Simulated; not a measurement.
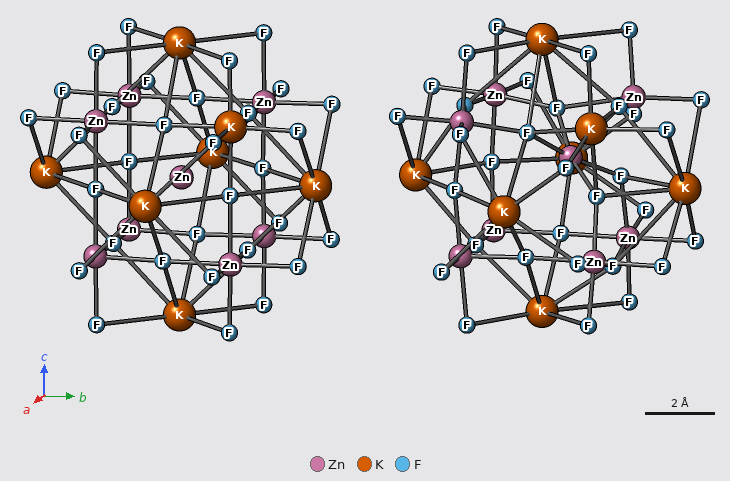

Two geometries of a defect cell of composition Zn8K8F24, drawn at one scale. One is the start of a relaxation, the other its converged end. Style: ball-and-stick. Shown: the atoms within 5.0 Å of the atom that moves most (axes of the cell of the calculation (origin shifted)), slightly off an axis.

Level of theory: DFT, PBEsol, PAW, plane waves. (plane-wave cutoff 420 eV; k-point mesh 1 × 1 × 1; mesh shifted by (0.25, 0.25, 0.25); no spin polarisation; atoms relaxed in a fixed cell; force threshold 0.03 eV/Å; at most 80 steps)

Q: Which of the two is the end point?

A: The right one is the relaxed one. The largest move is that of a Zn atom, 0.94 Å roughly along [0 1 1]. Largest moves by element: Zn 0.94 Å, F 0.84 Å, K 0.25 Å. The cell doesn't change. Some distances before and after: F–Zn 2.791 → 1.934 Å, F–Zn 2.802 → 1.946 Å, F–Zn 2.814 → 1.982 Å, F–Zn 2.838 → 2.135 Å. New near contacts form: F–Zn (2.79 → 1.93 Å), F–Zn (2.80 → 1.95 Å), F–Zn (2.81 → 1.98 Å), F–Zn (2.81 → 1.99 Å). Bond angles that change, for instance: Zn–F–K 176.7° → 130.1°, Zn–F–K 178.1° → 135.5°, F–Zn–F 178.0° → 152.8°. The energy falls by 6.981 eV per cell of the calculation in 9 accepted moves (11 points after the start). Largest force component: 6.1 eV/Å at the start, 0.013 eV/Å at the end. The line search rejected the trial step at point 10 of the run, counted from 0. 1 step only repeated the SCF at the same geometry. The forces were under the threshold at step 8 (counted from 0), but the run went on from there.

Limits of the set-up: the periodic images lie only 8.1 Å apart, so the values are limited by the cell's size.

The PBEsol relaxation behind this (40 atoms in its input) took 19 s of wall time on 8 threads of Intel Xeon 6975P-C. The command was `dft run in.yaml --threads 8 --pin off --max-ram 13300MiB --runs-dir r --events-out ev --progress --plain`. The host was shared with other jobs. The program was a development build.
